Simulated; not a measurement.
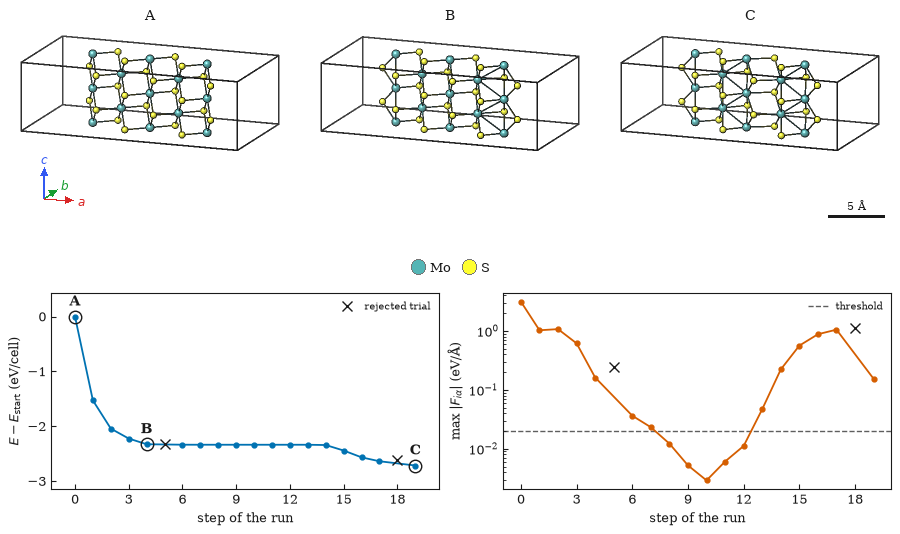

Frames of a relaxation of a wire of composition MoS2, marked on the history of the run. Style: ball-and-stick. Shown: the 2 repeat of the cell, with the vacuum cut short (origin shifted), slightly off an axis.

Case: zigzag ribbon, 5 formula units a period, edge spins opposed.

Method: DFT PBE, scalar-relativistic, plane waves, PAW. (plane-wave cutoff 420 eV; k-point mesh 1 × 1 × 28; occupations gaussian; smearing width 0.05 eV; collinear spin; cell relaxed at fixed a, b, alpha, beta, gamma; force threshold 0.02 eV/Å; at most 45 steps)

Describe the path.

The run was cut off at its time limit before the relaxation converged, so the last structure is only a point on the way. After 17 accepted moves (19 points after the start) the energy has fallen by 2.715 eV per cell of the calculation. Largest force component: 3.1 eV/Å at the start, 0.15 eV/Å at the end. The line search rejected the trial steps at points 5, 18 of the run, counted from 0. The atom that moves furthest relative to the centre of the atoms is an S atom (0.76 Å). By element the largest moves are S 0.76 Å, Mo 0.36 Å. Along the periodic axis the drawn cell goes c 6.386 → 6.349 Å (−0.6 %). Among the contacts that change: Mo–Mo 3.193 → 2.811 Å, Mo–S 2.430 → 2.266 Å, Mo–S 2.430 → 2.567 Å, Mo–S 2.430 → 2.350 Å. Bond angles that change, for instance: S–Mo–S 180.0° → 146.9°, S–Mo–S 180.0° → 148.1°, S–Mo–S 82.1° → 108.7°. The program noted that the starting moments weren't kept. Cost: 39 min on 4 threads of Intel(R) Xeon(R) Platinum 8259CL CPU @ 2.50GHz (Skylake/Cascade Lake), on a shared host, peak memory 3.2 GiB. From step 0 to 4: S atoms move most (0.70 Å), energy −2.327 eV per cell of the calculation. From step 4 to 19: a Mo atom moves most (0.36 Å), energy −0.388 eV per cell of the calculation.

```csv
step,"E − E(0), meV/atom","largest force component, eV/Å",note
0,0.00,3.1382,
1,-101.93,1.0273,
2,-136.16,1.0738,
3,-148.24,0.6156,
4,-155.16,0.1620,
5,-154.62,0.2479,rejected
6,-155.73,0.0364,
7,-155.76,0.0232,
8,-155.77,0.0122,
9,-155.77,0.0052,
10,-155.77,0.0029,
11,-155.77,0.0061,
12,-155.77,0.0112,
13,-155.79,0.0470,
14,-156.13,0.2225,
15,-162.82,0.5637,
16,-171.10,0.8798,
17,-175.85,1.0521,
18,-174.60,1.1333,rejected
19,-181.01,0.1541,
```
